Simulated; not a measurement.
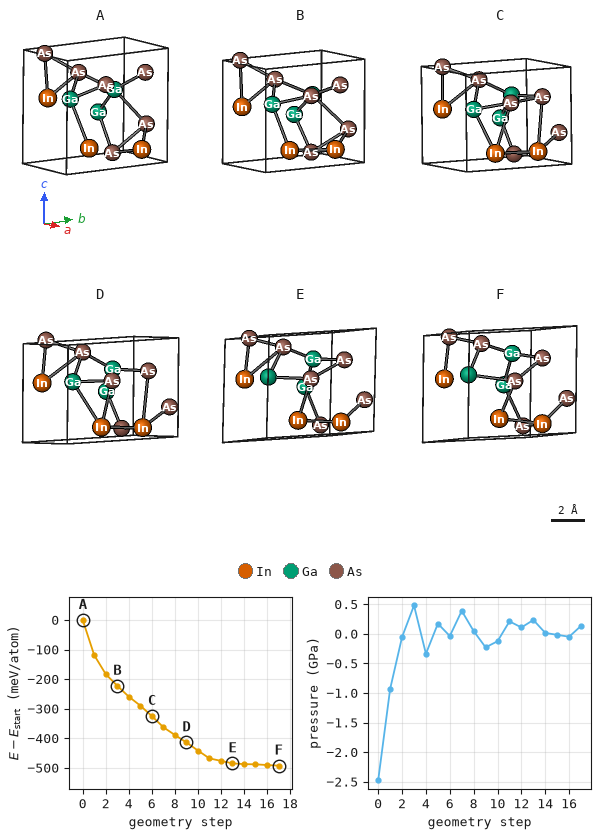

Frames of a relaxation of an amorphous cell of composition InGaAs₂ (coarse preliminary run), marked on the history of the run. The picture is a ball-and-stick view of the cell of the calculation, reduced to other axes, seen slightly off an axis. Lengths and directions refer to the drawn axes.

Case: atoms packed at random at 1.08 times the crystal's volume.

Computed with an electronic-structure code, DFT r2SCAN, scalar-relativistic, plane waves, PAW.

Input
```yaml
crystal:
  lattice:
    - [6.738764, -0.087824, 0.028591]
    - [-0.087824, 7.164479, -0.249054]
    - [0.028591, -0.249054, 6.865579]
  atoms:
    - { symbol: In, position: [0.246724744, 0.4147932941, 0.136847303] }
    - { symbol: In, position: [0.9635278055, 0.8663917154, 0.7632073362] }
    - { symbol: In, position: [0.9273467139, 0.8035144768, 0.2564916212] }
    - { symbol: Ga, position: [0.5561831021, 0.3678619882, 0.6625067668] }
    - { symbol: Ga, position: [0.7488240901, 0.3768711416, 0.1410495177] }
    - { symbol: Ga, position: [0.2267346926, 0.5956194403, 0.6496711768] }
    - { symbol: As, position: [0.8484319314, 0.2088123975, 0.8399474868] }
    - { symbol: As, position: [0.9675578659, 0.2563547502, 0.3985679123] }
    - { symbol: As, position: [0.4356537095, 0.1965387719, 0.3583354658] }
    - { symbol: As, position: [0.2888869286, 0.0129661651, 0.0827569946] }
    - { symbol: As, position: [0.5584437781, 0.7060674132, 0.9830647571] }
    - { symbol: As, position: [0.4607432139, 0.9362327995, 0.6910663654] }
  symmetry: { detect: false }
basis:
  ecutwfc: 500
kpoints:
  mp_grid: { grid: [2, 2, 2], shift: [0.5, 0.5, 0.5] }
hamiltonian:
  xc: r2scan
scf:
  occupations: { method: gaussian, width: 0.1 }
  lower_state_search: "off"
output:
  forces: true
  stress: true
  eigenvalues: true
relax:
  adjacent_minimum: "off"
  f_tol: 0.04
  max_steps: 70
  cell: { stress_tol: 0.3 }
```

Command:
```bash
dft run input.yaml --threads 2 --pin off --max-ram 5120MiB --backend cpu --events-out ev --progress --plain --runs-dir out
```

**What happens along the run?**

The run was cut off at its time limit before the relaxation converged, so the last structure is only a point on the way. Over 17 geometry steps the energy falls by 492 meV per atom. The largest force component goes from 0.98 to 0.22 eV/Å. The pressure goes from −2.47 to 0.14 GPa. The largest move relative to the cell is that of As8, 1.56 Å roughly along [1 0 −3]. By element the largest moves are As 1.56 Å, Ga 1.08 Å, In 0.95 Å. Cell: a 6.739 → 6.297 Å (−6.6 %), b 6.870 → 7.149 Å (+4.1 %), c 7.169 → 6.953 Å (−3.0 %), α 85.9° → 92.4°, β 88.5° → 72.5°, γ 89.5° → 83.0°. Volume −10.8 %. Near-neighbour distances that change, for instance: As8–As9 3.201 → 5.039 Å, In2–Ga6 2.731 → 4.446 Å, In3–As9 4.423 → 2.901 Å, Ga4–As11 3.158 → 4.525 Å. New near contacts form, among them: Ga6–As8 (3.34 → 2.39 Å), In2–In3 (3.49 → 2.83 Å), In3–As8 (4.13 → 3.00 Å). Near contacts open, among them: In1–As9 (2.62 → 3.78 Å). Bond angles that change, for instance: Ga4–As9–As10 173.6° → 108.1°, As8–In1–As11 158.0° → 106.7°, As8–Ga5–As11 147.5° → 98.5°. From step 0 to 3: As8 moves most (0.55 Å), volume −12.3 %, energy −222 meV per atom. From step 3 to 6: As9 moves most (0.46 Å), volume −1.9 %, energy −102 meV per atom. From step 6 to 9: As8 moves most (0.46 Å), volume +0.1 %, energy −89.1 meV per atom. From step 9 to 13: As12 moves most (0.48 Å), volume +1.9 %, energy −71.0 meV per atom. From step 13 to 17: As8 moves most (0.31 Å), volume +1.5 %, energy −7.8 meV per atom.

Limits of the set-up: the periodic images lie only 6.7 Å apart, so the values are limited by the cell's size.

Cost: the r2SCAN cell relaxation behind this (12 atoms in its input) was stopped at its time limit after 19 min of wall time on 2 threads of Intel Xeon at 2.5 GHz (Skylake/Cascade Lake), with a peak memory of 1.3 GiB. The host was shared, so the time is rough. The program was a development build.
